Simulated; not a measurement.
## TlBiTe2: single-point calculation

- system: TlBiTe2 (R-3m, 4 atoms in the cell)
- method: DFT PBE, scalar-relativistic, plane waves, PAW, no spin polarisation

Figures and captions count atoms from 1; the log counts them from 0 in places.

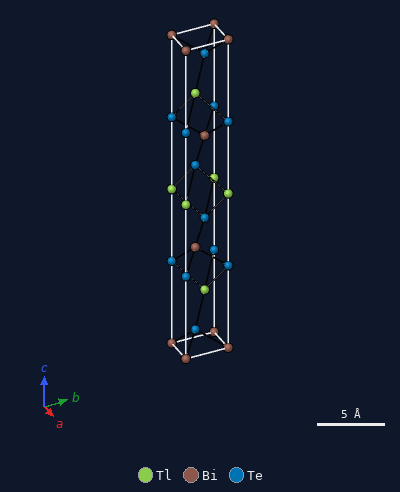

*The input geometry (ball-and-stick view of the cell 3 times as large as that of the calculation, set on its symmetry axes, seen slightly off an axis). An atom can appear more than once, as a periodic image.*

Near neighbours in the periodic cell (some may lie outside the picture): Tl has 6 Te at 3.52 Å; Bi has 6 Te at 3.02 Å; Te has 3 Bi at 3.02 Å and 3 Tl at 3.52 Å.

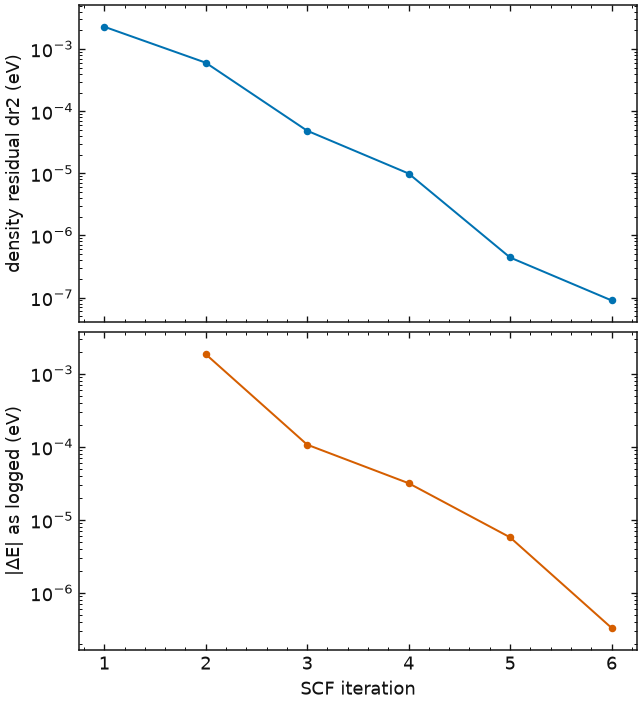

*Convergence of the self-consistent field: density residual dr2 and size of the energy change against the SCF iteration.*

The residual falls at every step.

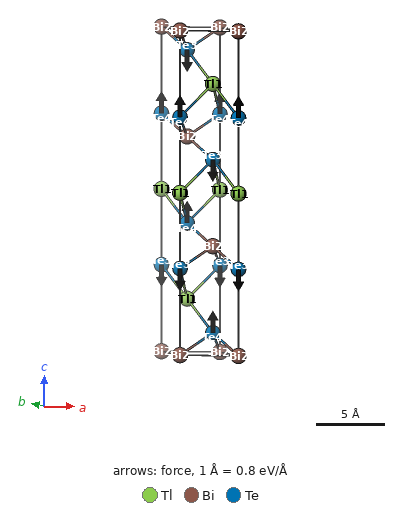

*Forces on the atoms as black arrows (ball-and-stick view of the cell 3 times as large as that of the calculation, set on its symmetry axes, seen at an oblique angle; atoms are numbered from 1 in the order of the input).*

The largest act on Te3, Te4 (1.33 eV/Å). The geometry is not a stationary point of this energy.

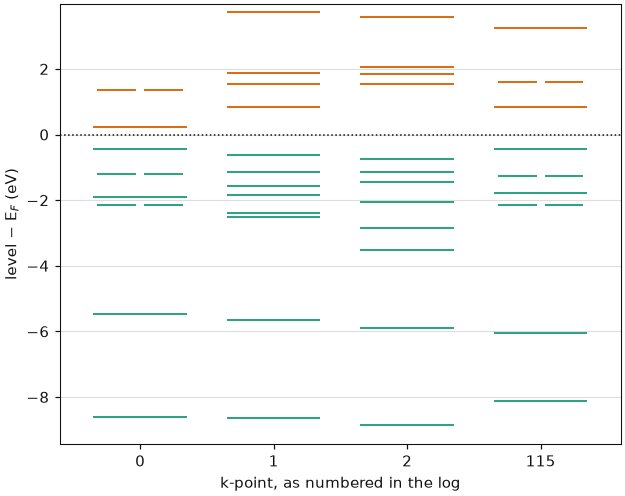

*Kohn–Sham levels near the Fermi level (dotted) at the few k-points that the log prints; levels within 0.02 eV of each other stand side by side.*

Among these points the highest filled and lowest empty levels are 0.66 eV apart; the gap on the full mesh, 0.46 eV, has an edge at a point that isn't printed.

The input that produced these results follows, with the program's output.

Input file:
```yaml
crystal:
  lattice:
    - [2.2154173367, 1.2790717957, 8.0428103307]
    - [-2.2154173367, 1.2790717957, 8.0428103307]
    - [0.0, -2.5581435914, 8.0428103307]
  atoms:
    - { symbol: Tl, position: [0.5, 0.5, 0.5] }
    - { symbol: Bi, position: [0.0, 0.0, 0.0] }
    - { symbol: Te, position: [0.2667, 0.2667, 0.2667] }
    - { symbol: Te, position: [0.7333, 0.7333, 0.7333] }
basis:
  ecutwfc: 420
  ecutrho_ratio: 4
kpoints:
  mp_grid: { grid: [10, 10, 10] }
hamiltonian:
  xc: pbe
scf:
  occupations: { method: gaussian, width: 0.05 }
output:
  forces: true
  stress: true
  eigenvalues: true
```

Launched with:
```bash
dft run input.yaml --threads 8 --pin off --max-ram 15360MiB --backend cpu --events-out ev --progress --plain --runs-dir out
```

Output:
```
basis.fft_grid_basis auto: the FFT boxes are laid along the combinations [[1, 0, -1], [0, 1, -1], [0, 0, 1]] of the cell's own vectors, 4.431, 4.431 and 8.440 Å long. The dense box has 30×30×60 points. Along the cell's own vectors, as sized, it would have 60×60×60, 4.00 times as many. Of the 12 symmetry operations that the crystal satisfies within crystal.symmetry.tolerance (time reversal apart; of a slab, those that keep its plane) the dense box along the cell's own vectors carries 12, and the one as laid loses 8 of those. basis.fft_grid_basis: typed keeps the cell's own vectors: state it where this run's energies or levels are differenced outside the engine with another run's, or held beside a run that keeps those vectors.
Engine: dft, aarch64-unknown-linux-gnu
Pseudopotentials: kind: paw
Pseudopotential: Tl, paw, valence charge 13, recommended cutoff 420 eV (normal), Tl.paw
Pseudopotential: Bi, paw, valence charge 15, recommended cutoff 420 eV (normal), Bi.paw
Pseudopotential: Te, paw, valence charge 16, recommended cutoff 420 eV (normal), Te.paw
Functional definition: PBE
  parameter kappa = 0.804
  parameter beta = 0.06672455060314922
  exchange = pbe_x(kappa = kappa, mu = beta*pi^2/3)
  correlation = pbe_c(beta = beta)
Crystal: 4 atoms, lattice volume = 136.744 Å³
Basis set: ecut = 420 eV, 2673 PW (Γ), FFT grids on a1−a3, a2−a3, a3, exchange–correlation on 60×60×120 points (8 copies of the dense FFT grid, shifted against one another)
Bands: 36, of which v1, the nominal top of the filled ones, is band 30 counted from 1 (29 counted from 0)
Symmetry: 12 space group operations
Space group: R-3m (ITA 166), of the structure as read, at distance tolerance 5.2e-5 Å
k-points: 116 of 1000
Non-local potential: Tl, projectors of the file, l = 0: 2, l = 1: 2, l = 2: 2, l = 3: 1
Non-local potential: Bi, projectors of the file, l = 0: 2, l = 1: 2, l = 2: 2, l = 3: 2
Non-local potential: Te, projectors of the file, l = 0: 2, l = 1: 2, l = 2: 2, l = 3: 2
PAW form: soft (Blöchl's): semilocal exchange-correlation on the pseudo side does not see the compensation charge
PAW one-centre angular grid: Tl, 590 points (default); XC on 64 Gauss nodes
PAW one-centre angular grid: Bi, 590 points (default); XC on 64 Gauss nodes
PAW one-centre angular grid: Te, 590 points (default); XC on 64 Gauss nodes
Initial density: superposition of atomic densities (neutral atoms: chi_scale 0, normalization atom), corrected by the library's trained network
Initial wavefunctions: pseudopotential atomic-orbital guess
Functional: x = pbe(κ = 0.804, μ = 0.2195149727645171), c = pbe(β = 0.06672455060314922)
SCF iter   1: F=—  HF=-37801.527475 eV  |F-HF|=—  |Δ(HF+E_count)|=         —  Δρ=1.13e-3  dr2=2.29e-3  ethr=1.77e-3  ⟨swp⟩=8.3  Hψ=19314  notcnv=0
preconditioner: auto → Resta (q_TF=auto, 2.378 Å⁻¹)  ε∞=3.9  [insulator: Δε(μ)=0.445 eV  Ē_g=10.265 eV  σ=0.050 eV  W_gap=1.00  n_scr=30 (ndim 8)  ℏωp=17.4 eV  f_vac=0.035  D(μ)=0.00/eV (n_scr^D=0)  ε∞_Penn≈3.9]
SCF iter   2: F=—  HF=-37801.525627 eV  |F-HF|=—  |Δ(HF+E_count)|=   1.85e-3  Δρ=5.97e-4  dr2=6.04e-4  ethr=3.82e-6  ⟨swp⟩=2.6  Hψ=8719  notcnv=0  defer=12
SCF iter   3: F=—  HF=-37801.525735 eV  |F-HF|=—  |Δ(HF+E_count)|=   1.07e-4  Δρ=2.01e-4  dr2=4.85e-5  ethr=1.01e-6  ⟨swp⟩=2.0  Hψ=6318  notcnv=0  defer=3
automatic band count: iteration 3 solves 35 bands in place of 36: the levels show a gap, and the empty bands left out lie too high to hold charge; the band table lists the bands solved (type scf.n_extra_bands for more)
SCF iter   4: F=—  HF=-37801.525767 eV  |F-HF|=—  |Δ(HF+E_count)|=   3.18e-5  Δρ=9.12e-5  dr2=9.93e-6  ethr=8.09e-8  ⟨swp⟩=2.4  Hψ=5998  notcnv=0  defer=3
SCF iter   5: F=—  HF=-37801.525772 eV  |F-HF|=—  |Δ(HF+E_count)|=   5.78e-6  Δρ=1.36e-5  dr2=4.42e-7  ethr=1.66e-8  ⟨swp⟩=2.1  Hψ=7402  notcnv=0  defer=3
SCF iter   6: F=-37801.525773 eV  HF=-37801.525773 eV  |F-HF|=4.48e-8  |Δ(HF+E_count)|=   3.34e-7  Δρ=6.07e-6  dr2=9.01e-8  ethr=1.67e-10  ⟨swp⟩=9.3  Hψ=19878  notcnv=0
SCF 1 converged in 6 iterations: F = -37801.525773 eV  dr2 = 9.01e-8
  greatest PAW one-centre occupation: 0.998 electrons in one spin orbital (limit 2), on the Te atom at site 3 (counted from 0), in its partial waves of l = 2
SCF converged after 6 iterations
Free energy (F): -37801.525773 eV
Harris-Foulkes:  -37801.525773 eV  (|F-HF|=4.48e-8)
Internal energy: -37801.525773 eV  (E = F + TS)
E sigma→0 (E₀):  -37801.525773 eV
Fermi energy:    8.809478 eV
--- Per-component energies (eV) ---
  E_band       = -650.581106
  E_kinetic    = 997.870708
  E_local      = -5477.098187  (includes V_loc(G=0)·N_el)
  E_nonlocal   = 259.277244
  E_hartree    = 2691.533560
  E_xc         = -633.220973
  E_vxc        = -497.623787  (∫ρ·V_xc dr)
  E_paw        = -30150.123419  (= ΣΔE_a)
  E_vpaw       = -1316.076819  (= ΣTr[D̂ρ^β])
  E_aug_tail   = -0.000773  (compensation charges beyond the density's cutoff)
  E_ewald      = -5489.763933
  E_smearing   = -0.000000  (= −TS)
  E_closure    = -0.000000  (closes the sum)
  Σ components = -37801.525773   (vs F -37801.525773, Δ=0.00e0)
--- Forces (eV/Å), atoms counted from 1 ---
  atom   1  Tl    -0.00000000     0.00000000     0.00000000
  atom   2  Bi     0.00000000     0.00000000    -0.00000000
  atom   3  Te     0.00000000    -0.00000000    -1.32901516
  atom   4  Te     0.00000000     0.00000000     1.32901516
  max |Σ_I F_I| component: 9.04e-32 eV/Å
--- Stress (GPa, compression-positive) ---
        5.229943       0.000000       0.000000
        0.000000       5.229943       0.000000
        0.000000       0.000000       4.417620
  P = ⅓ Tr σ = 4.9592 GPa (49.592 kbar)
--- Band table (eV; the first three rows and the last of 116) ---
  k-point 0: bands = ["-27.6778", "-27.6778", "-27.6777", "-27.6777", "-27.6651", "-27.6651", "-27.6632", "-27.6632", "-27.6564", "-27.6562", "-14.3746", "-14.3746", "-14.3545", "-14.3498", "-14.3498", "-4.7186", "-2.4318", "-2.4318", "-2.3961", "-2.3786", "-2.3786", "-2.2078", "0.2018", "3.3265", "6.6553", "6.6553", "6.9175", "7.6146", "7.6146", "8.3749", "9.0340", "10.1555", "10.1555", "13.2229", "13.4805"]
  k-point 1: bands = ["-27.6778", "-27.6777", "-27.6777", "-27.6776", "-27.6651", "-27.6651", "-27.6632", "-27.6632", "-27.6563", "-27.6561", "-14.3760", "-14.3737", "-14.3537", "-14.3502", "-14.3495", "-4.6298", "-2.4548", "-2.4263", "-2.4048", "-2.3928", "-2.3795", "-2.1159", "0.1559", "3.1571", "6.2980", "6.4100", "6.9809", "7.2528", "7.6722", "8.1775", "9.6630", "10.3614", "10.6745", "12.5336", "13.1134"]
  k-point 2: bands = ["-27.6779", "-27.6776", "-27.6775", "-27.6773", "-27.6651", "-27.6650", "-27.6635", "-27.6632", "-27.6561", "-27.6560", "-14.3798", "-14.3718", "-14.3526", "-14.3502", "-14.3485", "-4.3674", "-2.5030", "-2.4162", "-2.4120", "-2.3835", "-2.3816", "-1.9472", "-0.0570", "2.9227", "5.2955", "5.9615", "6.7388", "7.3734", "7.6528", "8.0747", "10.3384", "10.6570", "10.8809", "12.3806", "12.9696"]
  k-point 115: bands = ["-27.6778", "-27.6778", "-27.6777", "-27.6777", "-27.6651", "-27.6651", "-27.6632", "-27.6632", "-27.6564", "-27.6562", "-14.3746", "-14.3746", "-14.3545", "-14.3498", "-14.3498", "-4.6918", "-2.4887", "-2.4319", "-2.4319", "-2.3786", "-2.3786", "-2.2799", "0.6772", "2.7667", "6.6704", "6.6704", "7.0243", "7.5517", "7.5517", "8.3658", "9.6338", "10.4049", "10.4049", "12.0619", "12.8451"]
```

Summary:

```tsv
quantity	value
outcome	converged
space group (tolerance 0.01 Å)	R-3m (166)
electrons treated	60
free energy	−37801.5258 eV
Fermi energy	8.809 eV
gap on the k-point mesh	0.46 eV
pressure	4.96 GPa
largest force (length of the vector)	1.329 eV/Å
hardware	8 threads of Arm Neoverse V1, 24 GiB of memory available, shared host
wall time	4.5 s (CPU time 34 s)
peak memory	0.83 GiB
```

Notes:

Spin–orbit coupling is left out, which matters for Bi and Tl.
